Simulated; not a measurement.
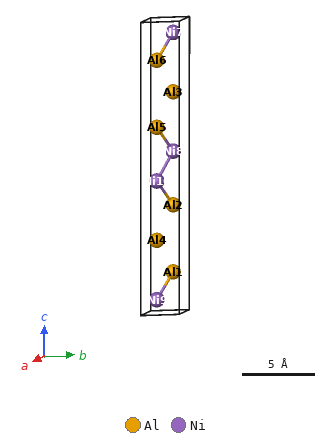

The input geometry (ball-and-stick view of the cell of the calculation, seen slightly off an axis; atoms are numbered from 1 in the order of the input).

Band-structure calculation of Al$_{3}$Ni$_{2}$

System: Al$_{3}$Ni$_{2}$ (P6₃/mmc, 10 atoms in the cell).
Method: DFT PBE, scalar-relativistic, plane waves, PAW, no spin polarisation.

The structure was made by a generator, so it may or may not be a known phase. Figures and captions count atoms from 1; the log counts them from 0 in places.

Input:
```yaml
crystal:
  lattice:
    - [2.7773767159, 0.0, 0.0]
    - [-1.388688358, 2.4052787918, 0.0]
    - [0.0, 0.0, 20.584725904]
  atoms:
    - { symbol: Al, position: [0.3333333333, 0.6666666667, 0.1356093587] }
    - { symbol: Al, position: [0.3333333333, 0.6666666667, 0.3643906413] }
    - { symbol: Al, position: [0.3333333333, 0.6666666667, 0.75] }
    - { symbol: Al, position: [0.6666666667, 0.3333333333, 0.25] }
    - { symbol: Al, position: [0.6666666667, 0.3333333333, 0.6356093587] }
    - { symbol: Al, position: [0.6666666667, 0.3333333333, 0.8643906413] }
    - { symbol: Ni, position: [0.3333333333, 0.6666666667, 0.9524595577] }
    - { symbol: Ni, position: [0.3333333333, 0.6666666667, 0.5475404423] }
    - { symbol: Ni, position: [0.6666666667, 0.3333333333, 0.0475404423] }
    - { symbol: Ni, position: [0.6666666667, 0.3333333333, 0.4524595577] }
basis:
  ecutwfc: 420
kpoints:
  mp_grid: { grid: [18, 18, 2] }
  band_path:
    path:
      - [[0.0, 0.0, 0.0], [0.5, 0.0, 0.0], [0.33333333, 0.33333333, 0.0], [0.0, 0.0, 0.0], [0.0, 0.0, 0.5], [0.5, 0.0, 0.5], [0.33333333, 0.33333333, 0.5], [0.0, 0.0, 0.5]]
      - [[0.5, 0.0, 0.5], [0.5, 0.0, 0.0]]
      - [[0.33333333, 0.33333333, 0.5], [0.33333333, 0.33333333, 0.0]]
    npoints: 14
hamiltonian:
  xc: pbe
scf:
  occupations: { method: gaussian, width: 0.1 }
  n_extra_bands: 25
output:
  forces: true
  stress: true
  eigenvalues: true
  populations: true
  dos: { projected: true, de: 0.02, nscf_kmesh: { grid: [22, 22, 3] } }
  bader: true
  write_density: true
  write_potential: true
  elf: true
  volumetric_format: npy
```

Run on 1 thread of Intel Xeon (Granite Rapids), 32 GiB of memory available, shared host.

Launched with:
```bash
dft run input.yaml --threads 1 --pin off --max-ram 2560MiB --backend cpu --events-out ev --progress --plain --runs-dir out
```

Output:
```
scf.n_extra_bands = 25 over 45 filled bands (N_el = 90.0): the run solves 70 bands
Engine: dft, x86_64-unknown-linux-gnu
Pseudopotentials: kind: paw
Pseudopotential: Al, paw, valence charge 3, recommended cutoff 420 eV (normal), Al.paw
Pseudopotential: Ni, paw, valence charge 18, recommended cutoff 420 eV (normal), Ni.paw
Functional definition: PBE
  parameter kappa = 0.804
  parameter beta = 0.06672455060314922
  exchange = pbe_x(kappa = kappa, mu = beta*pi^2/3)
  correlation = pbe_c(beta = beta)
Crystal: 10 atoms, lattice volume = 137.513 Å³
Basis set: ecut = 420 eV, 2709 PW (Γ), exchange–correlation on 40×40×288 points (8 copies of the dense FFT grid, shifted against one another)
Bands: 70, of which v1, the nominal top of the filled ones, is band 45 counted from 1 (44 counted from 0)
Symmetry: 24 space group operations
Space group: P63/mmc (ITA 194), of the structure as read, at distance tolerance 5.2e-5 Å
k-points: 74 of 648
Non-local potential: Al, projectors of the file, l = 0: 2, l = 1: 2, l = 2: 1
Non-local potential: Ni, projectors of the file, l = 0: 3, l = 1: 2, l = 2: 3, l = 3: 1
PAW form: soft (Blöchl's): semilocal exchange-correlation on the pseudo side does not see the compensation charge
PAW one-centre angular grid: Al, 110 points (default); XC on 64 Gauss nodes
PAW one-centre angular grid: Ni, 590 points (default); XC on 64 Gauss nodes
Initial density: superposition of atomic densities (neutral atoms: chi_scale 0, normalization atom), corrected by the library's trained network
Initial wavefunctions: pseudopotential atomic-orbital guess
Functional: x = pbe(κ = 0.804, μ = 0.2195149727645171), c = pbe(β = 0.06672455060314922)
SCF iter   1: F=—  HF=-26585.069533 eV  |F-HF|=—  |Δ(HF+E_count)|=         —  Δρ=9.54e-3  dr2=5.27e-1  ethr=1.77e-3  ⟨swp⟩=5.6  Hψ=22089  notcnv=0  defer=759
preconditioner: auto → Kerker (q_TF=auto, 2.542 Å⁻¹)  [metal: Δε(μ)=0.026 eV  Ē_g=9.130 eV  σ=0.100 eV  W_gap=0.15  n_scr=16 (ndim 8)  ℏωp=24.1 eV  f_vac=0.000  D(μ)=4.86/eV (n_scr^D=16)]
SCF iter   2: F=—  HF=-26585.057243 eV  |F-HF|=—  |Δ(HF+E_count)|=   1.23e-2  Δρ=3.81e-3  dr2=1.70e-1  ethr=5.86e-4  ⟨swp⟩=1.0  Hψ=5994  notcnv=0  defer=823
SCF iter   3: F=—  HF=-26585.049525 eV  |F-HF|=—  |Δ(HF+E_count)|=   7.72e-3  Δρ=1.95e-3  dr2=2.15e-2  ethr=1.89e-4  ⟨swp⟩=1.0  Hψ=3870  notcnv=0  defer=823
SCF iter   4: F=—  HF=-26585.048556 eV  |F-HF|=—  |Δ(HF+E_count)|=   9.69e-4  Δρ=3.46e-4  dr2=2.61e-4  ethr=2.39e-5  ⟨swp⟩=1.1  Hψ=3879  notcnv=0  defer=823
SCF iter   5: F=—  HF=-26585.048513 eV  |F-HF|=—  |Δ(HF+E_count)|=   4.33e-5  Δρ=7.20e-5  dr2=8.00e-6  ethr=2.90e-7  ⟨swp⟩=2.1  Hψ=5817  notcnv=0  defer=823
SCF iter   6: F=—  HF=-26585.048487 eV  |F-HF|=—  |Δ(HF+E_count)|=   2.57e-5  Δρ=2.00e-5  dr2=8.45e-7  ethr=8.88e-9  ⟨swp⟩=2.2  Hψ=6245  notcnv=0  defer=823
SCF iter   7: F=-26585.048487 eV  HF=-26585.048487 eV  |F-HF|=2.37e-8  |Δ(HF+E_count)|=   1.75e-7  Δρ=6.33e-6  dr2=2.40e-8  ethr=1.11e-10  ⟨swp⟩=17.4  Hψ=43579  notcnv=0
SCF 1 converged in 7 iterations: F = -26585.048487 eV  dr2 = 2.40e-8
  greatest PAW one-centre occupation: 1.001 electrons in one spin orbital (limit 2), on the Ni atom at site 8 (counted from 0), in its partial waves of l = 1
NSCF: frozen V_eff on 129 k-points
NSCF: frozen V_eff on 104 k-points
SCF converged after 7 iterations
Free energy (F): -26585.048487 eV
Harris-Foulkes:  -26585.048487 eV  (|F-HF|=2.37e-8)
Internal energy: -26585.020199 eV  (E = F + TS)
E sigma→0 (E₀):  -26585.034343 eV
Entropy (-TS):   -0.028288 eV (-2.829 meV/atom)
Fermi energy:    11.389949 eV
--- Per-component energies (eV) ---
  E_band       = -1482.355596
  E_kinetic    = 1277.344829
  E_local      = -34871.184588  (includes V_loc(G=0)·N_el)
  E_nonlocal   = 2617.057104
  E_hartree    = 16127.915638
  E_xc         = -578.834711
  E_vxc        = -612.556472  (∫ρ·V_xc dr)
  E_paw        = -9337.078556  (= ΣΔE_a)
  E_vpaw       = -2148.841568  (= ΣTr[D̂ρ^β])
  E_aug_tail   = 0.001950  (compensation charges beyond the density's cutoff)
  E_ewald      = -1820.241865
  E_smearing   = -0.028288  (= −TS)
  E_closure    = 0.000000  (closes the sum)
  Σ components = -26585.048487   (vs F -26585.048487, Δ=0.00e0)
--- Forces (eV/Å), atoms counted from 1 ---
  atom   1  Al     0.00000000    -0.00000000     0.00319925
  atom   2  Al     0.00000000    -0.00000000    -0.00319925
  atom   3  Al     0.00000000     0.00000000    -0.00000000
  atom   4  Al    -0.00000000    -0.00000000     0.00000000
  atom   5  Al    -0.00000000     0.00000000     0.00319925
  atom   6  Al    -0.00000000     0.00000000    -0.00319925
  atom   7  Ni     0.00000000    -0.00000000     0.00091934
  atom   8  Ni     0.00000000    -0.00000000    -0.00091934
  atom   9  Ni    -0.00000000     0.00000000    -0.00091934
  atom  10  Ni    -0.00000000     0.00000000     0.00091934
  max |Σ_I F_I| component: 4.05e-18 eV/Å
--- Stress (GPa, compression-positive) ---
        0.048468       0.000000      -0.000000
        0.000000       0.048468       0.000000
       -0.000000       0.000000       0.045346
  P = ⅓ Tr σ = 0.0474 GPa (0.474 kbar)
--- Band table (eV; the first three rows and the last of 74) ---
  k-point 0: bands = ["-91.5019", "-91.5019", "-91.4886", "-91.4886", "-52.0880", "-52.0880", "-52.0077", "-52.0077", "-51.8114", "-51.8114", "-51.8114", "-51.8114", "-51.7930", "-51.7930", "-51.7929", "-51.7929", "0.2108", "0.2727", "1.2184", "1.4787", "2.8412", "3.5389", "4.6907", "6.1557", "6.5485", "7.7498", "8.6132", "8.8652", "9.6892", "9.6892", "9.6892", "9.6892", "9.7180", "9.7180", "9.7180", "9.7180", "9.9380", "10.0983", "10.2868", "10.2868", "10.2868", "10.2868", "10.7192", "10.7192", "10.7192", "10.7192", "11.2645", "12.7505", "15.3348", "17.3837", "19.4179", "21.9736", "23.2927", "23.2927", "23.3021", "23.3021", "23.4193", "23.4193", "23.4573", "23.4573", "23.9403", "24.0599", "24.0599", "24.1569", "24.1569", "25.1844", "25.1844", "25.1933", "25.1933", "26.1049"]
  k-point 1: bands = ["-91.5019", "-91.5019", "-91.4886", "-91.4886", "-52.0880", "-52.0880", "-52.0077", "-52.0077", "-51.8114", "-51.8114", "-51.8114", "-51.8114", "-51.7929", "-51.7929", "-51.7929", "-51.7929", "0.2398", "0.2398", "1.3389", "1.3389", "3.1444", "3.1444", "5.2901", "5.2901", "7.3530", "7.3530", "8.6997", "8.6997", "9.6892", "9.6892", "9.6892", "9.6892", "9.7180", "9.7180", "9.7180", "9.7180", "9.9819", "9.9819", "10.2868", "10.2868", "10.2868", "10.2868", "10.7192", "10.7192", "10.7192", "10.7192", "11.9871", "11.9871", "16.2798", "16.2798", "20.6702", "20.6702", "23.2978", "23.2978", "23.2978", "23.2978", "23.4366", "23.4366", "23.4366", "23.4366", "24.1092", "24.1092", "24.1092", "24.1092", "25.1410", "25.1410", "25.1887", "25.1887", "25.1887", "25.1887"]
  k-point 2: bands = ["-91.5017", "-91.5017", "-91.4886", "-91.4886", "-52.0873", "-52.0873", "-52.0081", "-52.0081", "-51.8127", "-51.8127", "-51.8120", "-51.8120", "-51.7944", "-51.7944", "-51.7932", "-51.7932", "0.2895", "0.3509", "1.2971", "1.5551", "2.9217", "3.6136", "4.7707", "6.2272", "6.6154", "7.7983", "8.6340", "8.8866", "9.6535", "9.6638", "9.6956", "9.7128", "9.7142", "9.7142", "9.7325", "9.7325", "9.8941", "9.9897", "10.2547", "10.2696", "10.2850", "10.2850", "10.7241", "10.7241", "10.7245", "10.8711", "11.3291", "12.8889", "15.3807", "17.4627", "19.4267", "21.4050", "21.6711", "22.2034", "22.2675", "22.2874", "22.7725", "22.8394", "23.3902", "23.4677", "23.4724", "23.5927", "23.9881", "24.4126", "24.4763", "25.0298", "25.1209", "25.1373", "25.3038", "25.6101"]
  k-point 73: bands = ["-91.4900", "-91.4900", "-91.4900", "-91.4900", "-52.0448", "-52.0448", "-52.0448", "-52.0448", "-51.8519", "-51.8519", "-51.8332", "-51.8332", "-51.8332", "-51.8332", "-51.8204", "-51.8204", "7.8753", "7.8753", "7.9296", "7.9296", "7.9563", "7.9563", "8.1508", "8.1508", "8.2539", "8.2539", "8.2581", "8.2581", "8.7355", "8.7355", "8.9519", "8.9519", "9.1529", "9.1529", "9.4417", "9.4417", "9.5370", "9.5370", "10.4985", "10.4985", "10.6231", "10.6231", "11.1067", "11.1067", "11.2415", "11.2415", "11.7670", "11.7670", "12.7885", "12.7885", "12.9691", "12.9691", "13.4830", "13.4830", "14.3548", "14.3548", "14.9350", "14.9350", "15.2749", "15.2749", "17.1625", "17.1625", "17.5722", "17.5722", "18.4463", "18.4463", "20.4257", "20.4257", "20.6947", "20.6947"]
--- Löwdin populations: 10 sites ---
  site symbol       q [e]
     0     Al      3.1370
     1     Al      3.1370
     2     Al      2.9598
     3     Al      2.9598
     4     Al      3.1370
     5     Al      3.1370
     6     Ni     17.6556
     7     Ni     17.6556
     8     Ni     17.6556
     9     Ni     17.6556
  spilling = 0.010113 (of n_electrons = 90.000000)
--- Bader charges: 10 sites ---
  site symbol  charge [e]  shift [e]
     0     Al      0.9505     0.0004
     1     Al      0.9505     0.0004
     2     Al     -0.0740     0.0000
     3     Al     -0.0740     0.0000
     4     Al      0.9505     0.0004
     5     Al      0.9505     0.0004
     6     Ni     -0.9135     0.0004
     7     Ni     -0.9135     0.0004
     8     Ni     -0.9135     0.0004
     9     Ni     -0.9135     0.0004
  estimated error of the sums over rays = 3.8e-4 e
```

File bader_charges.tsv:
```
# site	symbol	x_ang	y_ang	z_ang	partial_charge_e	electrons	volume_ang3	relative_density_drop	shared_charge_e	partial_wave_shift_e
# quadrature_error_electrons = 3.8e-4
0	Al	0.0000	1.6035	2.7915	0.95047	12.04953	10.68	-	0.95047	0.00039
1	Al	0.0000	1.6035	7.5009	0.95046	12.04954	10.68	-	0.95046	0.00039
2	Al	0.0000	1.6035	15.4385	-0.07400	13.07400	16.09	-	-0.07400	0.00000
3	Al	1.3887	0.8018	5.1462	-0.07401	13.07401	16.09	-	-0.07401	0.00000
4	Al	1.3887	0.8018	13.0838	0.95046	12.04954	10.68	-	0.95046	0.00039
5	Al	1.3887	0.8018	17.7932	0.95046	12.04954	10.68	-	0.95046	0.00039
6	Ni	0.0000	1.6035	19.6061	-0.91346	28.91346	15.66	-	-0.91346	0.00039
7	Ni	0.0000	1.6035	11.2710	-0.91345	28.91345	15.66	-	-0.91345	0.00039
8	Ni	1.3887	0.8018	0.9786	-0.91346	28.91346	15.66	-	-0.91346	0.00039
9	Ni	1.3887	0.8018	9.3138	-0.91346	28.91346	15.66	-	-0.91346	0.00039
```

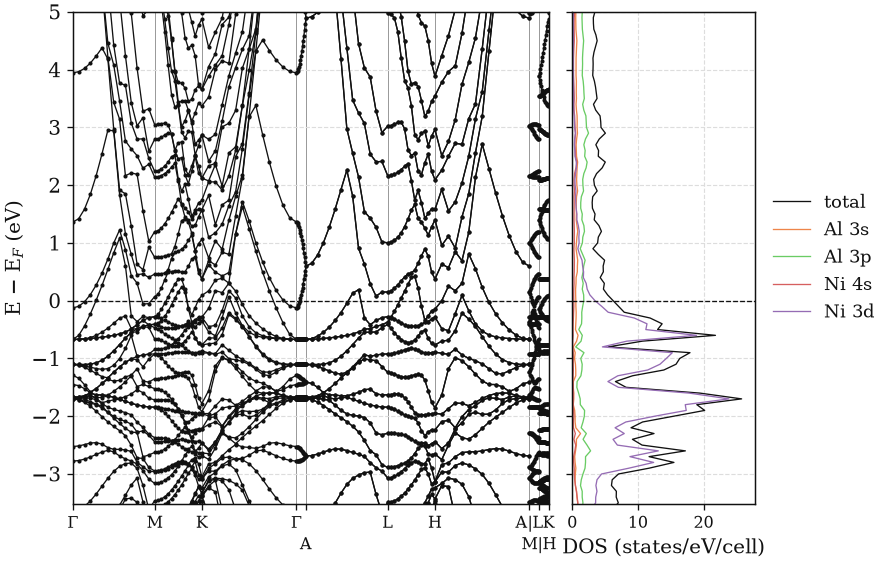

Band structure along Γ–M–K–Γ–A–L–H–A|L–M|H–K and density of states (projected on Löwdin-orthogonalised atomic shells), with energies from the Fermi level. Bands cross the Fermi level: a metal at this level of theory.

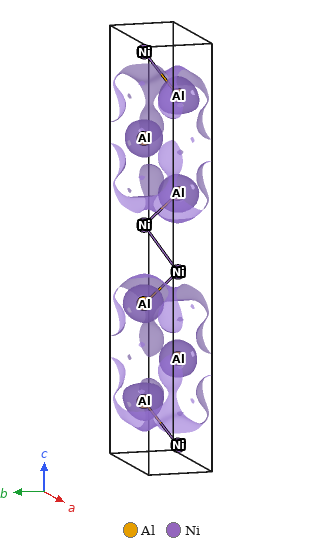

Isosurface of the ELF at 0.45 (purple), seen at an oblique angle. Only the valence region is drawn (cores and ρ < 0.01 e/Å³ removed). Sticks mark near contacts. The outline is the cell set on symmetry axes. Values along some short contacts: Al–Ni (2.42 Å): the ELF is about 0.40 at the midpoint (no shared electron pair). Ni–Ni (2.53 Å): the ELF is about 0.25 at the midpoint; no localised pair between them. The fields are those of the smooth PAW valence density.

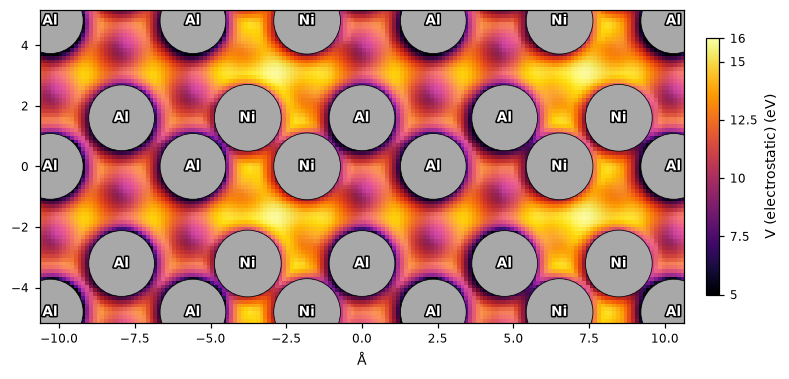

Electrostatic potential (local pseudopotential plus Hartree) felt by an electron on the (110) plane of the conventional cell. Grey discs, where drawn, cover atomic cores. The section cuts through Al and Ni sites. Outside the cores the potential energy rises away from the atoms and is highest about 1.9 Å from the nearest atoms; outside the discs it spans about 9 eV, and its zero is arbitrary.

Summary:

```json
{"quantity": "outcome", "value": "converged"}
{"quantity": "space group (tolerance 0.01 Å)", "value": "P6₃/mmc (194)"}
{"quantity": "electrons treated", "value": "90"}
{"quantity": "free energy", "value": "−26585.0485 eV"}
{"quantity": "Fermi energy", "value": "11.390 eV"}
{"quantity": "gap on the k-point mesh", "value": "none (metallic)"}
{"quantity": "pressure", "value": "0.05 GPa"}
{"quantity": "largest force (length of the vector)", "value": "0.003 eV/Å"}
{"quantity": "wall time", "value": "2.1 min"}
{"quantity": "peak memory", "value": "1 GiB"}
```

Remarks:

The run has no spin polarisation, so a magnetic state may lie lower.
